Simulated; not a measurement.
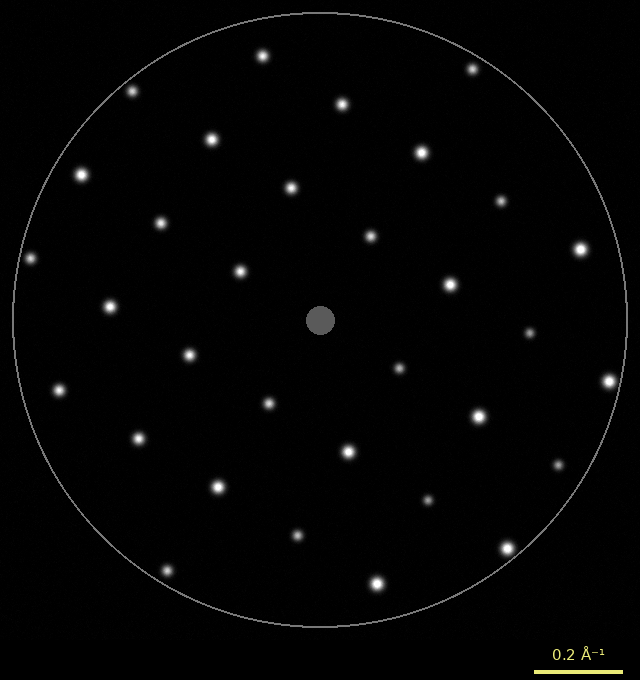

Simulated LEED pattern at 110 eV and normal incidence, from the upper face of a slab model. Spot positions follow from the surface net; brightness is a rough single-scattering estimate from the outer layers, good only for telling present from absent.

> Find the real-space surface cell from the pattern.

The spots form a rectangular reciprocal net with shortest vectors 0.212 and 0.223 Å⁻¹ at 90.0°. The primitive real-space mesh has edges 4.49 and 4.73 Å at 90.0° (or its supplement) and area 21.2 Å².

The slab has composition SnTe (4 atoms a cell, 3.0 Å thick). Structure: coordinates from a relaxation with DFT, r2SCAN, plane waves, PAW; the starting structure was generated, so it need not be a known form of this composition.

```
Sn Te
1.0
     4.72502    0.00000    0.00000
     0.00000    4.49322    0.00000
     0.00000    0.00000   29.41682
Sn Te
2 2
Direct
  0.08362 0.00000 0.37013
  0.58362 0.50000 0.27576
  0.51638 0.50000 0.37387
  0.01638 0.00000 0.27202
```

The r2SCAN relaxation behind this (4 atoms in its input) took 54 s (wall time) on one NVIDIA H100 GPU, with 2 threads of AMD EPYC 7R13 (Zen 3). The host was shared with other jobs. The program was a development build.
